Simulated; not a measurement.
# W2N: a changed input and its effect

System: W2N (Pn-3m, 6 atoms in the cell).
Method of run 1: DFT PBE, scalar-relativistic, plane waves, PAW, no spin polarisation.

The structure was made by swapping elements on the sites of another compound; it need not be a known phase. Text and figures count atoms from 1; the logs count them from 0 in places.

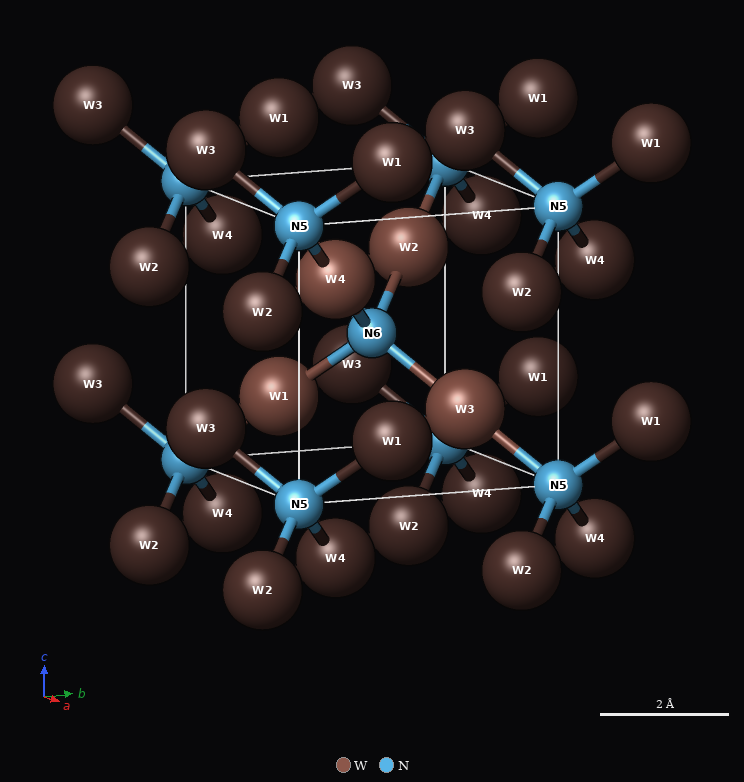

Fig. 1: The structure (ball-and-stick view of the cell of the calculation, seen slightly off an axis; neighbours outside the cell are drawn fainter; atoms are numbered from 1 in the order of the input). Near neighbours in the crystal (not all of them lie inside the picture): W has 2 N at 1.93 Å; N has 4 W at 1.93 Å.

### Input, run 1
```yaml
crystal:
  lattice:
    - [4.4528474209, 0.0, 0.0]
    - [0.0, 4.4528474209, 0.0]
    - [0.0, 0.0, 4.4528474209]
  atoms:
    - { symbol: W, position: [0.25, 0.25, 0.25] }
    - { symbol: W, position: [0.25, 0.75, 0.75] }
    - { symbol: W, position: [0.75, 0.75, 0.25] }
    - { symbol: W, position: [0.75, 0.25, 0.75] }
    - { symbol: "N", position: [0.0, 0.0, 0.0] }
    - { symbol: "N", position: [0.5, 0.5, 0.5] }
basis:
  ecutwfc: 420
kpoints:
  mp_grid: { grid: [4, 4, 4] }
hamiltonian:
  xc: pbe
scf:
  occupations: { method: gaussian, width: 0.1 }
  lower_state_search: "off"
output:
  forces: true
  stress: true
  eigenvalues: true
```

Command:
```bash
dft run input.yaml --threads 1 --pin off --max-ram 2560MiB --backend cpu --events-out ev --progress --plain --runs-dir out
```

Hardware: 1 thread of Arm Neoverse V2, 24 GiB of memory available, shared host.

### Output, shortened to warnings, some set-up lines, iterations and results (run 1)
```
Basis set: ecut = 420 eV, 1743 PW (Γ), exchange–correlation on 60×60×60 points (8 copies of the dense FFT grid, shifted against one another)
Symmetry: 48 space group operations
k-points: 10 of 64
Initial density: superposition of atomic densities (neutral atoms: chi_scale 0, normalization atom), corrected by the library's trained network
[...]
SCF iter   1: F=—  HF=-42304.185759 eV  |F-HF|=—  |Δ(HF+E_count)|=         —  Δρ=9.65e-3  dr2=9.62e-2  ethr=1.77e-3  ⟨swp⟩=4.9  Hψ=1529  notcnv=0
SCF iter   2: F=—  HF=-42304.166195 eV  |F-HF|=—  |Δ(HF+E_count)|=   1.96e-2  Δρ=4.93e-3  dr2=2.72e-2  ethr=1.46e-4  ⟨swp⟩=1.0  Hψ=480  notcnv=0
SCF iter   3: F=—  HF=-42304.157991 eV  |F-HF|=—  |Δ(HF+E_count)|=   8.20e-3  Δρ=8.37e-4  dr2=9.99e-4  ethr=4.12e-5  ⟨swp⟩=2.3  Hψ=600  notcnv=0
SCF iter   4: F=—  HF=-42304.157747 eV  |F-HF|=—  |Δ(HF+E_count)|=   2.44e-4  Δρ=2.86e-4  dr2=5.31e-5  ethr=1.51e-6  ⟨swp⟩=2.0  Hψ=504  notcnv=0
SCF iter   5: F=—  HF=-42304.157730 eV  |F-HF|=—  |Δ(HF+E_count)|=   1.77e-5  Δρ=4.72e-5  dr2=1.32e-6  ethr=8.05e-8  ⟨swp⟩=2.2  Hψ=537  notcnv=0
SCF iter   6: F=-42304.157730 eV  HF=-42304.157730 eV  |F-HF|=8.29e-10  |Δ(HF+E_count)|=   2.92e-7  Δρ=7.83e-6  dr2=4.50e-8  ethr=1.52e-10  ⟨swp⟩=8.7  Hψ=1683  notcnv=0
SCF 1 converged in 6 iterations: F = -42304.157730 eV  dr2 = 4.50e-8
SCF converged after 6 iterations
Free energy (F): -42304.157730 eV
Harris-Foulkes:  -42304.157730 eV  (|F-HF|=8.29e-10)
Internal energy: -42304.114141 eV  (E = F + TS)
E sigma→0 (E₀):  -42304.135936 eV
Entropy (-TS):   -0.043588 eV (-7.265 meV/atom)
Fermi energy:    17.593758 eV
--- Per-component energies (eV) ---
  E_band       = -554.028820
  E_kinetic    = 2059.034349
  E_local      = -3533.516275  (includes V_loc(G=0)·N_el)
  E_nonlocal   = 94.236182
  E_hartree    = 1232.975409
  E_xc         = -1182.336579
  E_vxc        = -1100.454796  (∫ρ·V_xc dr)
  E_paw        = -34505.220362  (= ΣΔE_a)
  E_vpaw       = -539.277719  (= ΣTr[D̂ρ^β])
  E_aug_tail   = -0.000037  (compensation charges beyond the density's cutoff)
  E_ewald      = -6469.286828
  E_smearing   = -0.043588  (= −TS)
  E_closure    = 0.000000  (closes the sum)
  Σ components = -42304.157730   (vs F -42304.157730, Δ=0.00e0)
--- Forces (eV/Å), atoms counted from 1 ---
  atom   1  W      0.00000000     0.00000000     0.00000000
  atom   2  W      0.00000000    -0.00000000    -0.00000000
  atom   3  W      0.00000000    -0.00000000     0.00000000
  atom   4  W      0.00000000    -0.00000000    -0.00000000
  atom   5  N      0.00000000     0.00000000     0.00000000
  atom   6  N     -0.00000000     0.00000000     0.00000000
  max |Σ_I F_I| component: 9.25e-18 eV/Å
--- Stress (GPa, compression-positive) ---
        0.080157       0.000000       0.000000
        0.000000       0.080157       0.000000
        0.000000       0.000000       0.080157
  P = ⅓ Tr σ = 0.0802 GPa (0.802 kbar)
```

The input of run 2 differs as follows (lines with − go, lines with + come):
```diff
+  populations: true
+magnetization:
+  spin_polarized: true
```

Predict how the results change.

The energy is the same within 0.01 meV per atom. With spin allowed, the absolute moment of the cell comes to 0.00 μB. No starting moments were typed, and other magnetic orders weren't tried. The SCF takes 13 iterations against 6. The two runs start from different initial densities, which also moves the count.

### Output, shortened to warnings, some set-up lines, iterations and results (run 2)
```
Basis set: ecut = 420 eV, 1743 PW (Γ), exchange–correlation on 60×60×60 points (8 copies of the dense FFT grid, shifted against one another)
Symmetry: 48 space group operations
k-points: 10 of 64
Initial density: superposition of atomic densities (chi_scale 0.1, normalization cell, long waves kept (reshape's long-wave potential 0.00 eV rms))
[...]
SCF iter   1: F=—  HF=-42306.607794 eV  |F-HF|=—  |Δ(HF+E_count)|=         —  Δρ=5.27e-2 (↑5.27e-2 ↓5.27e-2)  dr2=1.04e1  dr2_m=0.00e0  M=0.000 μB ∫|m|=0.000 μB  β_m=0.30  …
SCF iter   2: F=—  HF=-42304.673497 eV  |F-HF|=—  |Δ(HF+E_count)|=    1.93e0  Δρ=2.62e-2 (↑2.62e-2 ↓2.62e-2)  dr2=2.37e0  dr2_m=0.00e0  M=0.000 μB ∫|m|=0.000 μB  β_m=0.43  …
SCF iter   3: F=—  HF=-42298.296090 eV  |F-HF|=—  |Δ(HF+E_count)|=    6.38e0  Δρ=5.50e-2 (↑5.50e-2 ↓5.37e-2)  dr2=2.12e-1  dr2_m=2.33e0  M=7.063 μB ∫|m|=7.063 μB  …
SCF iter   4: F=—  HF=-42303.051962 eV  |F-HF|=—  |Δ(HF+E_count)|=         —  Δρ=4.01e-2 (↑4.01e-2 ↓3.66e-2)  dr2=1.33e-1  dr2_m=1.13e0  M=2.050 μB ∫|m|=2.093 μB  β_m=0.43  …
SCF iter   5: F=—  HF=-42303.656563 eV  |F-HF|=—  |Δ(HF+E_count)|=   6.05e-1  Δρ=2.62e-2 (↑2.62e-2 ↓2.36e-2)  dr2=7.39e-2  dr2_m=4.72e-1  M=1.673 μB ∫|m|=1.718 μB  β_m=0.71  …
SCF iter   6: F=—  HF=-42304.137468 eV  |F-HF|=—  |Δ(HF+E_count)|=   4.81e-1  Δρ=4.63e-3 (↑4.63e-3 ↓2.86e-3)  dr2=1.18e-2  dr2_m=8.74e-3  M=0.775 μB ∫|m|=0.815 μB  β_m=0.75  …
SCF iter   7: F=—  HF=-42304.147540 eV  |F-HF|=—  |Δ(HF+E_count)|=   1.01e-2  Δρ=2.14e-3 (↑2.14e-3 ↓1.99e-3)  dr2=7.63e-4  dr2_m=3.31e-3  M=0.630 μB ∫|m|=0.655 μB  β_m=0.87  …
SCF iter   8: F=—  HF=-42304.155357 eV  |F-HF|=—  |Δ(HF+E_count)|=   7.82e-3  Δρ=8.28e-4 (↑8.01e-4 ↓8.28e-4)  dr2=3.02e-5  dr2_m=5.23e-4  M=0.410 μB ∫|m|=0.419 μB  β_m=0.94  …
SCF iter   9: F=—  HF=-42304.156904 eV  |F-HF|=—  |Δ(HF+E_count)|=   1.55e-3  Δρ=4.73e-4 (↑4.19e-4 ↓4.73e-4)  dr2=2.75e-5  dr2_m=1.54e-4  M=0.272 μB ∫|m|=0.274 μB  β_m=0.97  …
SCF iter  10: F=—  HF=-42304.157475 eV  |F-HF|=—  |Δ(HF+E_count)|=   5.71e-4  Δρ=2.42e-4 (↑2.24e-4 ↓2.42e-4)  dr2=2.04e-5  dr2_m=4.13e-5  M=0.162 μB ∫|m|=0.163 μB  β_m=0.98  …
SCF iter  11: F=—  HF=-42304.157691 eV  |F-HF|=—  |Δ(HF+E_count)|=   2.16e-4  Δρ=9.03e-5 (↑8.40e-5 ↓9.03e-5)  dr2=1.92e-6  dr2_m=5.91e-6  M=0.064 μB ∫|m|=0.064 μB  β_m=0.99  …
SCF iter  12: F=—  HF=-42304.157730 eV  |F-HF|=—  |Δ(HF+E_count)|=         —  Δρ=3.41e-6 (↑3.41e-6 ↓3.41e-6)  dr2=3.57e-8  dr2_m=0.00e0  M=0.000 μB ∫|m|=0.000 μB  β_m=0.99  …
SCF iter  13: F=-42304.157730 eV  HF=-42304.157730 eV  |F-HF|=7.46e-9  |Δ(HF+E_count)|=   3.43e-9  Δρ=1.99e-6 (↑1.99e-6 ↓1.99e-6)  dr2=1.29e-8  dr2_m=0.00e0  M=0.000 μB …
SCF 1 converged in 13 iterations: F = -42304.157730 eV  dr2 = 1.29e-8
SCF converged after 13 iterations
Magnetization: 0.0000 μB (33.0000 up, 33.0000 down)
Absolute magnetization: 0.0000 μB (∫|ρ↑−ρ↓|)
Spin contamination: 0.0000 ħ² per cell (⟨S²⟩ above its minimum at these occupations)
Per-site moments (μB) at R_I (Å): [(0.0, 0.7953575407955551), (0.0, 0.795357540795555), (0.0, 0.795357540795555), (0.0, 0.795357540795555), (0.0, 0.795357540795555), (0.0, 0.7953575407955551)]
Free energy (F): -42304.157730 eV
Harris-Foulkes:  -42304.157730 eV  (|F-HF|=7.46e-9)
Internal energy: -42304.114141 eV  (E = F + TS)
E sigma→0 (E₀):  -42304.135936 eV
Entropy (-TS):   -0.043589 eV (-7.265 meV/atom)
Fermi energy:    17.593770 eV
--- Per-component energies (eV) ---
  E_band       = -554.027406
  E_kinetic    = 2059.034029
  E_local      = -3533.515304  (includes V_loc(G=0)·N_el)
  E_nonlocal   = 94.236026
  E_hartree    = 1232.974818
  E_xc         = -1182.336531
  E_vxc        = -1100.454728  (∫ρ·V_xc dr)
  E_paw        = -34505.220316  (= ΣΔE_a)
  E_vpaw       = -539.277661  (= ΣTr[D̂ρ^β])
  E_aug_tail   = -0.000037  (compensation charges beyond the density's cutoff)
  E_ewald      = -6469.286828
  E_smearing   = -0.043589  (= −TS)
  E_closure    = 0.000000  (closes the sum)
  Σ components = -42304.157730   (vs F -42304.157730, Δ=0.00e0)
--- Forces (eV/Å), atoms counted from 1 ---
  atom   1  W      0.00000000    -0.00000000     0.00000000
  atom   2  W      0.00000000    -0.00000000     0.00000000
  atom   3  W      0.00000000    -0.00000000    -0.00000000
  atom   4  W      0.00000000    -0.00000000     0.00000000
  atom   5  N     -0.00000000    -0.00000000     0.00000000
  atom   6  N      0.00000000    -0.00000000     0.00000000
  max |Σ_I F_I| component: 2.31e-18 eV/Å
--- Stress (GPa, compression-positive) ---
        0.080233       0.000000       0.000000
        0.000000       0.080233       0.000000
        0.000000       0.000000       0.080233
  P = ⅓ Tr σ = 0.0802 GPa (0.802 kbar)
--- Löwdin populations: 6 sites ---
  site symbol       q [e]    m [muB]
     0      W     13.5544     0.0000
     1      W     13.5544     0.0000
     2      W     13.5544     0.0000
     3      W     13.5544     0.0000
     4      N      5.6093     0.0000
     5      N      5.6093     0.0000
  spilling = 0.008544 (of n_electrons = 66.000000)
```

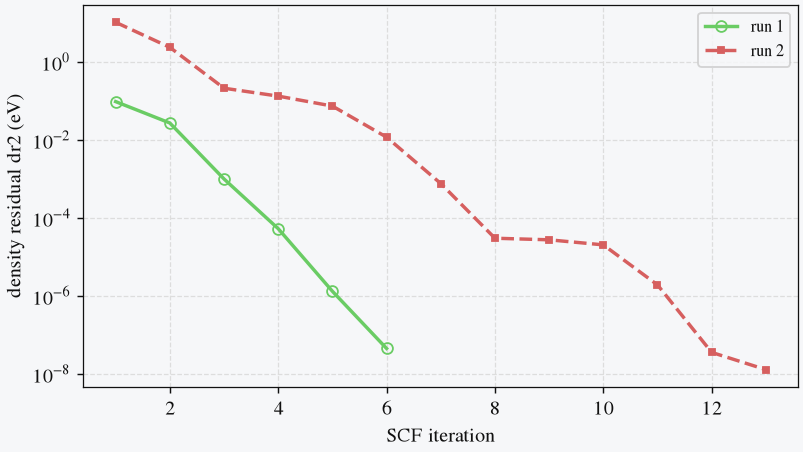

Fig. 2: Convergence of the two runs: density residual dr2 against the SCF iteration. Run 1 takes 6 iterations in all, and run 2 takes 13.

### The two runs side by side

| quantity | run 1 | run 2 |
| --- | --- | --- |
| outcome | converged | converged |
| free energy per atom (eV) | −7050.6930 | −7050.6930 |
| energy per atom, smearing taken to zero (eV) | −7050.6893 | −7050.6893 |
| gap on the mesh (eV) | 0.00 | 0.00 |
| pressure (GPa) | 0.08 | 0.08 |
| largest force (eV/Å) | 0.000 | 0.000 |
| SCF iterations | 6 | 13 |
| irreducible k-points | 10 | 10 |
| plane waves at Γ | 1743 | 1743 |
| net moment of the cell (μB) | – | 0.00 |
| absolute moment of the cell (μB) | – | 0.00 |
| wall time (shared host) | 1.6 s | 5.1 s |

For both runs: Spin–orbit coupling is left out, which matters for W. For run 2: Warnings: spin is on but no starting moments are given; the state was not tested for a lower one.
